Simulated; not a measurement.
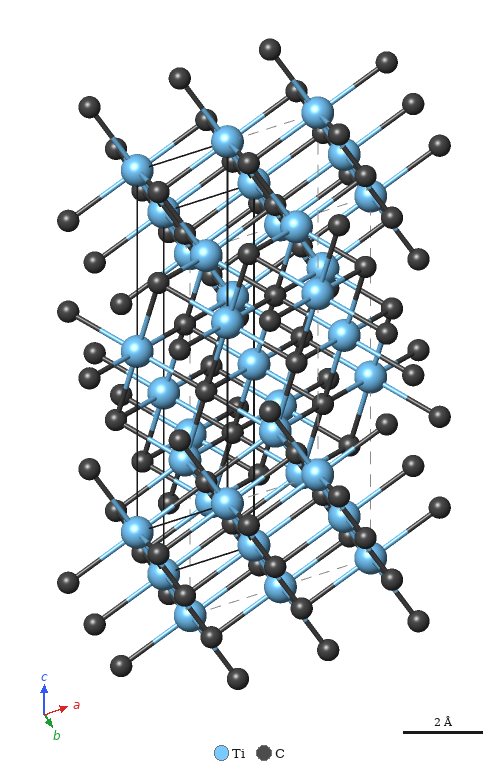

This ball-and-stick model is shown from a general direction. The solid frame is a single conventional unit cell within a 2×2×1 block. A few atoms beyond the faces are included.

TiC, space group P6_3/mmc (No. 194), a = 3.10 Å, b = 3.10 Å, c = 9.78 Å, α = 90.00°, β = 90.00°, γ = 120.00°.

Calculation details: unnamed code, DFT PBE, scalar-relativistic, plane waves, PAW; a kinetic-energy cutoff of 420 eV, the zone sampled with 12×12×4 points, Gaussian smearing of 0.1 eV, no spin polarisation.

Does it come out as a metal, or with a gap?

Answer. No gap: in this calculation bands cross the Fermi level.

How far is the cell from zero pressure?

Answer. The computed pressure is 0.0 GPa, close to zero.

The structure was taken from a structure type filled with these elements by a generator (whether the compound takes this form wasn't checked). Earlier steps of the study may have refined or changed the cell and positions. It was the input of a calculation with the program.

A run of the PBE single point behind this (8 atoms in its input) took 26 s of wall time on 4 threads of Arm Neoverse V1, with a peak memory of 0.62 GiB. The host was shared with other jobs. The program was a development build.
